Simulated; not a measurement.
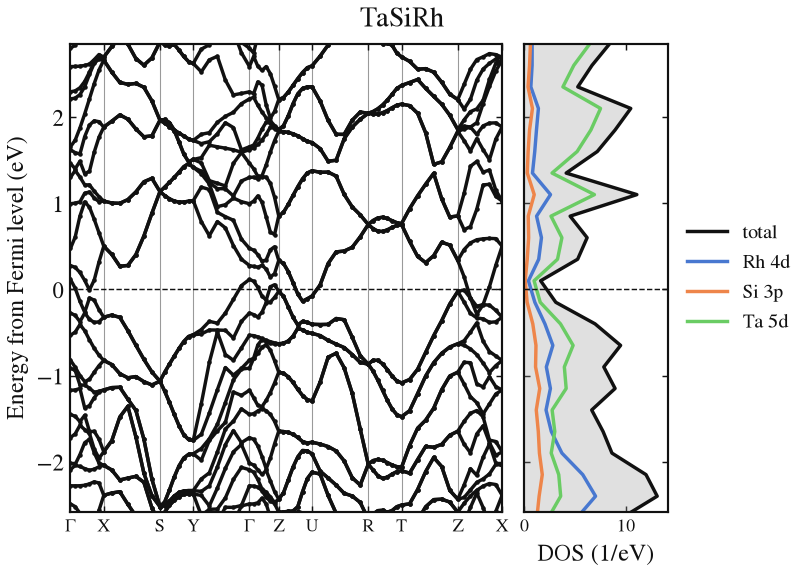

Band structure and density of states. Energies are counted from the Fermi level. The path runs straight from each named point to the next. The partial curves are projected on Löwdin-orthogonalised atomic shells.

System: TaSiRh, space group Pnma, 12 atoms in the cell.

```yaml
crystal:
  lattice:
    - [6.42009, 0.00000, 0.00000]
    - [0.00000, 3.81004, 0.00000]
    - [0.00000, 0.00000, 7.31221]
  atoms:
    - { symbol: Si, position: [0.73270, 0.25000, 0.37720] }
    - { symbol: Si, position: [0.76730, 0.75000, 0.87720] }
    - { symbol: Si, position: [0.23270, 0.25000, 0.12280] }
    - { symbol: Si, position: [0.26730, 0.75000, 0.62280] }
    - { symbol: Ta, position: [0.97618, 0.25000, 0.67210] }
    - { symbol: Ta, position: [0.52382, 0.75000, 0.17210] }
    - { symbol: Ta, position: [0.47618, 0.25000, 0.82790] }
    - { symbol: Ta, position: [0.02382, 0.75000, 0.32790] }
    - { symbol: Rh, position: [0.35459, 0.25000, 0.43558] }
    - { symbol: Rh, position: [0.14541, 0.75000, 0.93558] }
    - { symbol: Rh, position: [0.85459, 0.25000, 0.06442] }
    - { symbol: Rh, position: [0.64541, 0.75000, 0.56442] }
```

Computed with an electronic-structure code: DFT with r2SCAN, PAW plane waves, Ueff = 2.98 eV on Rh d, no spin polarisation, 5×9×5 k mesh, 500 eV cutoff.

Question: Metal, semiconductor or insulator?

Answer: A metal: bands cross the Fermi level along this path.

Question: Which states dominate at the Fermi level?

Answer: By projected weight, the states within 0.3 eV of the Fermi level are Ta 5d (55 %) and Rh 4d (35 %).

Question: Which levels at Y lie nearest to the Fermi level?

Answer: At Y the nearest levels lie 0.53 eV below and 1.03 eV above the Fermi level.

The structure was built from a prototype or by substitution, so it need not be a known phase. The cell is at −7 GPa in this functional. Spin-orbit coupling is left out, which matters for Ta.

Timing: the run behind this (12 atoms in its input) took 5.2 min of wall time on one thread of Arm Neoverse V2. Launch command: `dft run input.yaml --threads 1 --pin off --max-ram 2560MiB --backend cpu --events-out ev --progress --plain --runs-dir out`. The host was shared, and the program was a development build.
